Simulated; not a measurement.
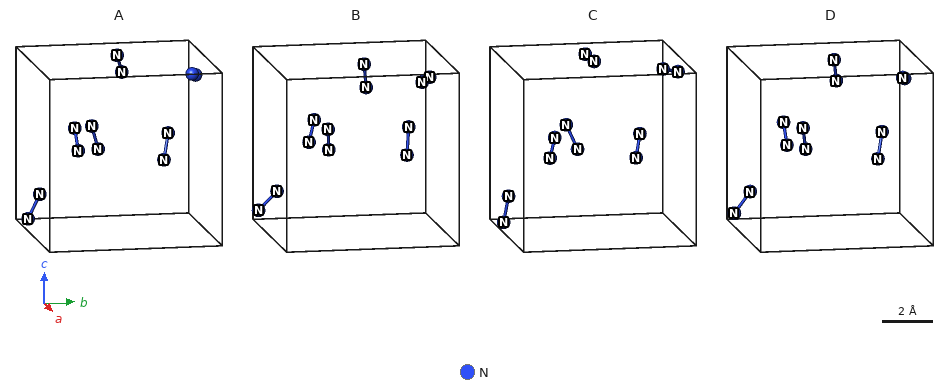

4 geometries from one relaxation of an amorphous cell of composition N, in shuffled order. A ball-and-stick model of the cell of the calculation, seen slightly off an axis.

The cell holds 6 N2. The run prepares the start of a later molecular dynamics calculation, from a guessed geometry.

These are results of an electronic-structure code, DFT PBE-D3(BJ), scalar-relativistic, plane waves, PAW, not measurements. Set-up: plane-wave cutoff 420 eV; k-point mesh 1 × 1 × 1; occupations fermi dirac; smearing width 0.05 eV; no spin polarisation; atoms relaxed in a fixed cell; force threshold 0.3 eV/Å; at most 15 steps.

Q: Put them in the order of the run, from the start to the converged end.

A: B, D, A, C. They are steps 0, 2, 4, 10, at +1.663 eV per cell of the calculation, +0.425 eV per cell of the calculation, +0.118 eV per cell of the calculation relative to the last. The energy falls by 1.663 eV per cell of the calculation in 8 accepted moves (10 points after the start). Largest force component: 4.5 eV/Å at the start, 0.2 eV/Å at the end. The line search rejected the trial step at point 7 of the run, counted from 0. 1 step only repeated the SCF at the same geometry. The forces were under the threshold at step 5 (counted from 0), but the run went on from there. The atom that moves furthest is an N atom (1.19 Å along [−2 −1 3]). The cell stays as it was. Near-neighbour distances that change, for instance: N–N 1.130 → 1.102 Å. Cost: 15 s on 1 thread of Arm Neoverse V1 (shared host), peak memory 0.35 GiB.

Limits of the set-up: the periodic images lie only 7.0 Å apart, so the values are limited by the cell's size.
